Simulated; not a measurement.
InGaN2: single-point calculation (part 2 of 2)

The same run, continued: InGaN2 (R3m, 4 atoms in the cell); DFT, HSE06, plane waves, PAW, no spin polarisation; cutoff 420 eV, 4×4×4 k-mesh, fixed occupations. The structure was built on a prototype by a generator; it need not be a known phase. The geometry comes from this level: r2SCAN.

Geometry of the input (Å; fractional positions):
```
1.6771  0.9683  5.5235
-1.6771  0.9683  5.5235
0.0000  -1.9366  5.5235
Ga 0.9990  -0.0010  -0.0010
In 0.4995  0.4995  0.4995
N  0.3684  0.3684  0.3684
N  0.8831  0.8831  0.8831
```

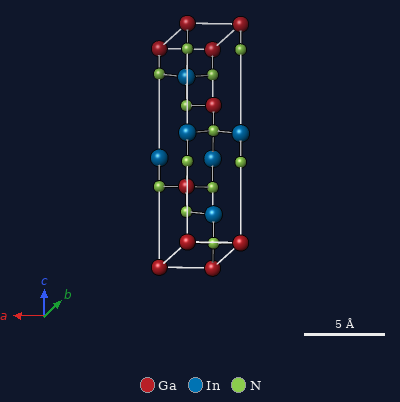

Figure 1. The structure (ball-and-stick view of the cell 3 times as large as that of the calculation, set on its symmetry axes, seen at an oblique angle).

```
hybrid outer 2: dexx = +7.554e-7 eV, tail = 1.86e-8 eV, Δε = 2.32e-3 eV (about 5.43e-5 eV left of the loop's levels), ΔF = 7.11e-3 eV/Å (tail 7.80e-4)
hybrid SCF converged: 2 outer / 12 inner (+5 warm-up), last move |dexx| = 7.55e-7 eV, tail = 1.86e-8 eV
Stability not checked: this state was not tested for a lower state beside it, because the functional holds exact exchange (a hybrid, or Hartree-Fock), whose exchange loop this test does not read (fock_operator; see scf.lower_state_search)
Free energy (F): -10153.410749 eV
Frozen-core exchange: fock
Harris-Foulkes:  -10153.410749 eV  (|F-HF|=8.99e-10)
Internal energy: -10153.410749 eV  (E = F + TS)
E sigma→0 (E₀):  -10153.410749 eV
Fermi energy:    8.972001 eV
--- Per-component energies (eV) ---
  E_band       = -80.348711
  E_kinetic    = 620.420226
  E_local      = -3255.139768  (includes V_loc(G=0)·N_el)
  E_nonlocal   = 889.333886
  E_hartree    = 1410.435832
  E_xc         = -321.734569
  E_vxc        = -246.136363  (∫ρ·V_xc dr)
  E_exx        = -107.742446  (= α·E_x^exact, valence–valence)
  E_paw        = -6386.601600  (= ΣΔE_a)
  E_vpaw       = -694.213987  (= ΣTr[D̂ρ^β])
  E_aug_tail   = 0.000108  (compensation charges beyond the density's cutoff)
  E_ewald      = -3002.961598
  E_core_change = 0.579181  (= ΣΔE_core)
  E_smearing   = -0.000000  (= −TS)
  E_closure    = -0.000000  (closes the sum)
  Σ components = -10153.410749   (vs F -10153.410749, Δ=0.00e0)
--- Forces (eV/Å), atoms counted from 1 ---
  atom   1  Ga     0.00000000    -0.00000000    -0.00593232
  atom   2  In     0.00000000     0.00000000     0.05324463
  atom   3  N      0.00000000     0.00000000     0.10838348
  atom   4  N      0.00000000     0.00000000    -0.15571627
  max |Σ_I F_I| component: 2.05e-5 eV/Å
--- Stress (GPa, compression-positive) ---
       -0.744545       0.000000       0.000000
        0.000000      -0.744545       0.000000
       -0.000000       0.000000      -1.263732
  P = ⅓ Tr σ = -0.9176 GPa (-9.176 kbar)
--- Band table (eV; the first three rows and the last of 13) ---
  k-point 0: bands = ["-7.8991", "-7.8022", "-7.0166", "-7.0166", "-6.8420", "-6.8420", "-6.5464", "-5.8991", "-5.8991", "-5.4762", "-5.4762", "-4.2617", "1.9004", "7.7305", "7.7305", "8.7307", "8.9720", "8.9720", "10.2464", "13.9383", "17.6935", "19.5891", "19.5891"]
  k-point 1: bands = ["-7.8793", "-7.7515", "-6.9613", "-6.8829", "-6.8333", "-6.7616", "-6.3778", "-5.7471", "-5.6835", "-5.4742", "-5.4249", "-3.8369", "2.7404", "5.0577", "5.9334", "7.1376", "8.0460", "8.1558", "12.9547", "15.6572", "16.8282", "18.2551", "19.0750"]
  k-point 2: bands = ["-7.9100", "-7.7723", "-6.9214", "-6.9111", "-6.8071", "-6.7497", "-6.0041", "-5.7331", "-5.6729", "-5.3827", "-4.3460", "-3.6547", "2.7224", "3.4316", "5.5817", "6.0077", "6.6602", "7.3621", "14.3680", "15.1374", "16.6551", "17.5017", "19.3114"]
  k-point 12: bands = ["-7.8584", "-7.7194", "-7.0118", "-7.0118", "-6.8363", "-6.8363", "-6.0572", "-5.9085", "-5.9085", "-5.4806", "-5.4806", "-5.3933", "4.6256", "5.1216", "7.9636", "7.9636", "8.6772", "8.6772", "12.6349", "13.2983", "17.1043", "19.4449", "19.8422"]
```

File rho_z.tsv
```
# z_ang	rho[e/angstrom^3]
# format = dft-planar-average/11
# lattice	1.677143127	0.968299036	5.523529703
# lattice	-1.677143127	0.968299036	5.523529703
# lattice	0.000000000	-1.936598071	5.523529703
# sites	4
# site	31	1.677143127	0.968299036	5.506422747
# site	49	0.000000000	-0.000000000	8.276542115
# site	7	0.000000000	-0.000000000	6.104810127
# site	7	0.000000000	-0.000000000	14.634285654
0.000000	1.189443e0
0.243883	1.037808e0
0.487766	7.618667e-1
0.731648	5.310052e-1
0.975531	4.158988e-1
1.219414	3.969157e-1
1.463297	4.368126e-1
1.707179	5.108957e-1
1.951062	6.051779e-1
2.194945	7.069142e-1
2.438828	7.972869e-1
2.682710	8.507561e-1
2.926593	8.467488e-1
3.170476	7.845274e-1
3.414359	6.840114e-1
3.658242	5.746685e-1
3.902124	4.839158e-1
4.146007	4.302431e-1
4.389890	4.187394e-1
4.633773	4.447418e-1
4.877655	5.129443e-1
5.121538	6.506718e-1
5.365421	8.738389e-1
5.609304	1.107536e0
```

File v_z.tsv
```
# z_ang	v_es[eV]	v_tot[eV]
# format = dft-planar-average/11
# xc	hse06
# density_cutoff_ev	1680
# datasets	Ga=:simpson_from_first_knot:soft:fock:shift=0	In=:simpson_from_first_knot:soft:fock:shift=0	N=:simpson_from_first_knot:soft:fock:shift=0
# lattice	1.677143127	0.968299036	5.523529703
# lattice	-1.677143127	0.968299036	5.523529703
# lattice	0.000000000	-1.936598071	5.523529703
# sites	4
# site	31	1.677143127	0.968299036	5.506422747
# site	49	0.000000000	-0.000000000	8.276542115
# site	7	0.000000000	-0.000000000	6.104810127
# site	7	0.000000000	-0.000000000	14.634285654
0.000000	5.749851e0	-3.049071e0
0.243883	6.546064e0	-2.214054e0
0.487766	7.205898e0	-1.485414e0
0.731648	7.459531e0	-1.163585e0
0.975531	7.054572e0	-1.537838e0
1.219414	6.125096e0	-2.509601e0
1.463297	5.002683e0	-3.765572e0
1.707179	3.937943e0	-5.023067e0
1.951062	3.097748e0	-6.060583e0
2.194945	2.595894e0	-6.734100e0
2.438828	2.548755e0	-6.904209e0
2.682710	2.958732e0	-6.545041e0
2.926593	3.696974e0	-5.777672e0
3.170476	4.569287e0	-4.802800e0
3.414359	5.389001e0	-3.826667e0
3.658242	5.955625e0	-3.079635e0
3.902124	6.068306e0	-2.793648e0
4.146007	5.784122e0	-2.929854e0
4.389890	5.304240e0	-3.301874e0
4.633773	4.827409e0	-3.742362e0
4.877655	4.485900e0	-4.124226e0
5.121538	4.347007e0	-4.336014e0
5.365421	4.510977e0	-4.239224e0
5.609304	5.012058e0	-3.782022e0
```

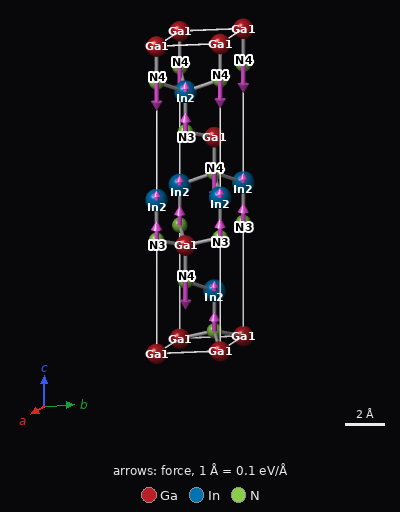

Figure 2. Forces on the atoms as pink arrows (ball-and-stick view of the cell 3 times as large as that of the calculation, set on its symmetry axes, seen slightly off an axis; atoms are numbered from 1 in the order of the input); the smallest are left out. The largest act on N4 (0.16 eV/Å); N3 (0.11 eV/Å); In2 (0.05 eV/Å). The geometry is not a stationary point of this energy.

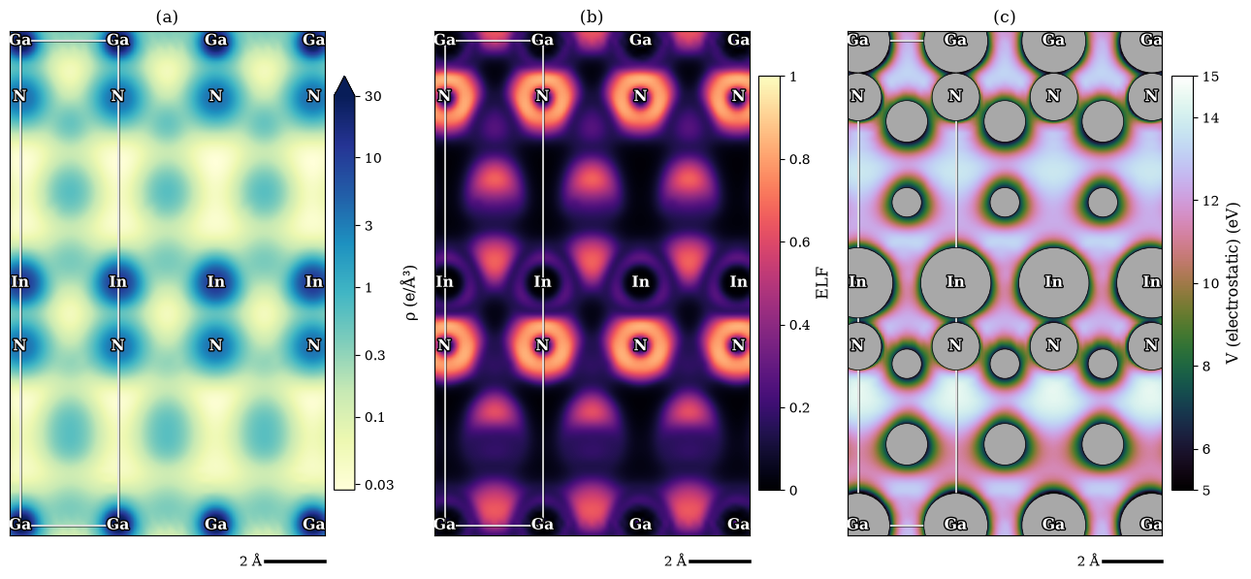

Figure 3. (a) valence electron density; (b) ELF; (c) electrostatic potential energy of an electron on the (010) plane of the conventional cell. Grey discs, where drawn, cover atomic cores. Atoms in the plane: Ga, In and N. Ga–N (1.92 Å): the density is about 0.78 e/Å³ at the midpoint; the ELF is about 0.50 at the midpoint. In–N (2.17 Å): the density is about 0.57 e/Å³ at the midpoint; the ELF is about 0.25 at the midpoint. Away from the nuclei the density in this plane falls to 0.03 e/Å³ at its lowest. Outside the cores the potential energy rises away from the atoms and is highest about 1.6 Å from the nearest atoms; outside the discs it spans about 9 eV, and its zero is arbitrary. In a PAW calculation such maps are meaningful between the atoms, not at the nuclei.

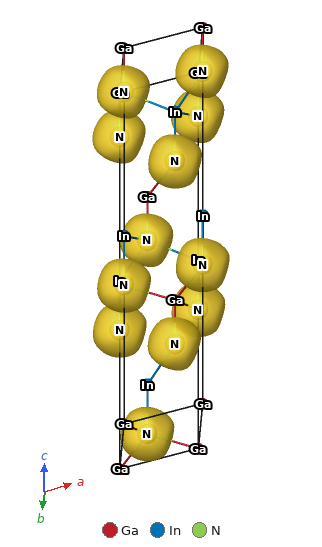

Figure 4. Isosurface of the electron localisation function at 0.6 (yellow), seen at an oblique angle. Only the valence region is drawn (cores and ρ < 0.01 e/Å³ removed). Sticks mark near contacts. The outline is the cell set on symmetry axes. Along the contacts the grid gives the following. Ga–N (1.92 Å): the ELF is about 0.50 at the midpoint. In–N (2.11 Å): the ELF is about 0.25 at the midpoint.

The HSE06 single point behind this (4 atoms in its input) needed 27 s (wall time) on 4 threads of Arm Neoverse N1, with a peak memory of 1.1 GiB. Launch command: `dft run input.yaml --threads 4 --pin off --max-ram 3686MiB --backend cpu --events-out ev --progress --plain --runs-dir out`. The host was shared, so the time is rough. The program was a development build.
